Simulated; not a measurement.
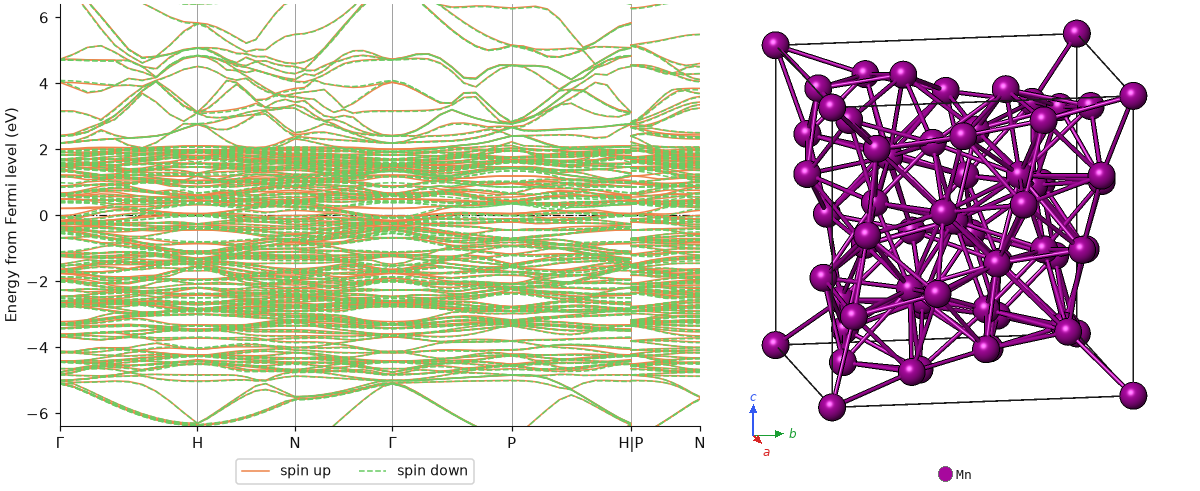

Band structure, beside the structure. Energies are counted from the Fermi level.

System: Mn, space group I-43m, 29 atoms in the cell, alpha type; a = 7.26 Å, b = 7.26 Å, c = 7.26 Å, α = 109.47°, β = 109.47°, γ = 109.47°.

Computed with an electronic-structure code: DFT LDA, scalar-relativistic, plane waves, PAW, spin-polarised, 4×4×4 k mesh, 600 eV cutoff, Gaussian smearing of 0.05 eV.

> Metal, semiconductor or insulator?

A metal: bands cross the Fermi level along this path.

Run time: a run of the calculation behind this (2 SCF iterations) took 6.2 min (wall time) on 16 threads of Intel Xeon Platinum 8259CL (Skylake/Cascade Lake). Shared host; development build.
